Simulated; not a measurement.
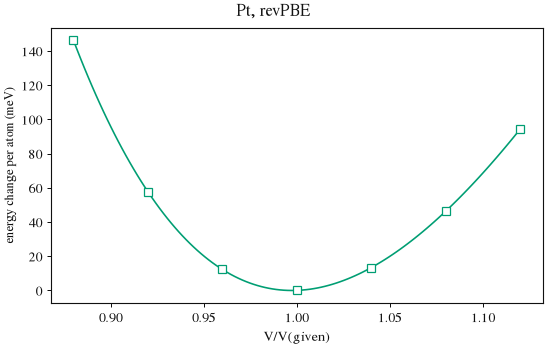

The plot gives the computed energy change per atom against V/V(given) for Pt, space group Fd-3m (No. 227).

The given structure:
```yaml
crystal:
  lattice:
    - [0.00000, 2.90755, 2.90755]
    - [2.90755, 0.00000, 2.90755]
    - [2.90755, 2.90755, 0.00000]
  atoms:
    - { symbol: Pt, position: [0.12500, 0.12500, 0.12500] }
    - { symbol: Pt, position: [0.87500, 0.87500, 0.87500] }
```

Method: plane-wave DFT, scalar-relativistic PAW made under PBE with cores redone for the functional, no dispersion; the given relaxed cell is scaled uniformly, energy at zero smearing counts from the unscaled cell, pressure at the given Fermi-Dirac smearing is positive in compression. Level: revPBE, no spin polarisation.

- wave cutoff: 420 eV
- smearing width: 0.1 eV
- k mesh: 11×11×11

V(given) is 24.58 Å³/atom.

This calculation gives: equilibrium volume 24.52 Å³/atom and bulk modulus 105 GPa.

Now the level changes from revPBE to PBEsol, each curve being scaled from that level's own relaxed cell. What happens?

The equilibrium volume falls from 24.52 to 23.00 Å³/atom (−6.2 %) and the bulk modulus rises from 105 to 136 GPa (+30 %).

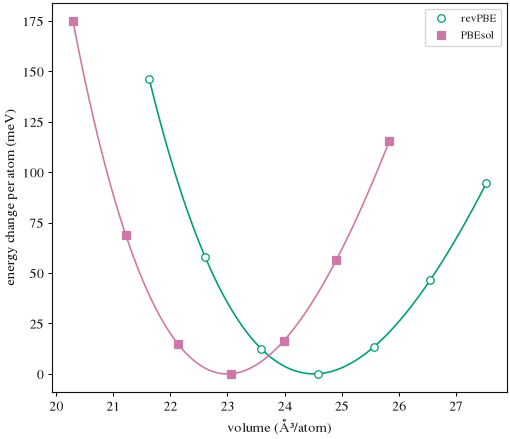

The two results together.

V0 and the bulk modulus come from third-order Birch–Murnaghan fits.

Wall-clock times with 2 atoms in the input: revPBE equation of state (7 runs), 1.4 to 2.1 s each on 2 threads of Arm Neoverse V1; PBEsol equation of state (7 runs), 1.1 to 1.9 s each on 2 threads (processor not recorded). Each time covers all that its run computed. Some hosts were shared with other jobs. The program was a development build.
